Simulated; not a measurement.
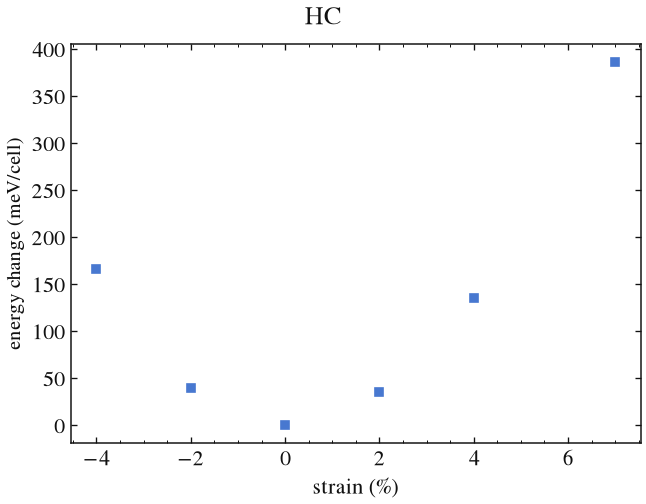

Plotted: energy change against strain for HC (a slab or sheet, periodic in two directions).

Starting cell:
```xyz
4
Lattice="2.5326 0.0000 0.0000 -1.2663 2.1933 0.0000 0.0000 0.0000 32.0000" Properties=species:S:1:pos:R:3 pbc="T T T"
C     0.0000    1.4622   16.2293
C     1.2663    0.7311   15.7707
H     0.0000    1.4622   17.3382
H     1.2663    0.7311   14.6618
```

Method: a free-standing sheet under strain in its plane, atoms relaxed at each strain, energy counts from the given unstrained cell, the sheet is isolated along c, plane waves with PAW datasets, Γ-centred k mesh. Level: PBE with D3(BJ), no spin polarisation.

```json
{"setting": "wave cutoff", "value": "420 eV"}
{"setting": "k mesh", "value": "12×12×1"}
{"setting": "occupations", "value": "Gaussian"}
{"setting": "smearing width", "value": "0.02 eV"}
{"setting": "boundary", "value": "isolated"}
{"setting": "strain kind", "value": "biaxial"}
```

Does the undistorted structure sit at the bottom of the curve?

Yes: the energy rises on both sides of the starting structure, which is therefore a minimum along this path.

Wall-clock times with 4 atoms in the input: PBE+D3(BJ) relaxation (5 runs), 4 to 5.4 s each; PBE+D3(BJ) cell relaxation, 5.5 s. They ran on one thread (processor not recorded). Each time covers all that its run computed. The program was a development build.
